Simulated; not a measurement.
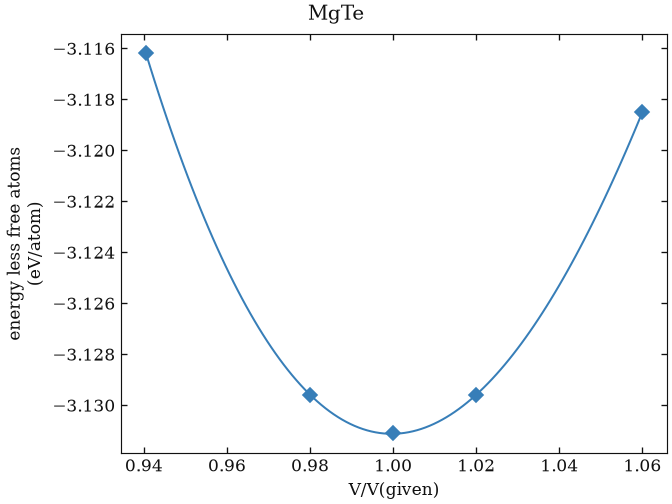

The picture above shows the energy less free atoms against V/V(given) for MgTe, space group Fm-3m (No. 225) (cell built by us, not taken from a database).

Structure:
```
CELL_PARAMETERS angstrom
0.00000 2.98787 2.98787
2.98787 0.00000 2.98787
2.98787 2.98787 0.00000
ATOMIC_POSITIONS crystal
Mg 0.00000 0.00000 0.00000
Te 0.50000 0.50000 0.50000
```

How it was computed, with an electronic-structure code: periodic Kohn-Sham DFT of a crystal at fixed atoms, scaled to the stated factor times the given cell; pressure positive in compression, energy less spherical unpolarised free atoms. Level: PBE.

method all-electron LAPW; relativity scalar; k mesh 11×11×11; occupations Fermi–Dirac; smearing width 0.08 eV; basis error target 0.5 (meV/atom); nucleus Gaussian.

V(given) is 26.67 Å³/atom.

From this curve and the settings, what does the calculation give for the pressure at the same points?

The pressure falls from 3.201 GPa at V/V(given) 0.941 to −2.386 GPa at 1.060, and changes sign near 1.000.

```tsv
V/V(given)	pressure (GPa)
0.941	3.201
0.980	0.956
1.000	-0.015
1.020	-0.889
1.060	-2.386
```

Limits of the calculation: no spin-orbit coupling on heavy atoms.

Run times: 5 timed runs behind this (inputs of 2 atoms) took 5.2 to 7.6 s of wall time each (median 5.5 s), on one thread (processor not recorded). The program was a development build.
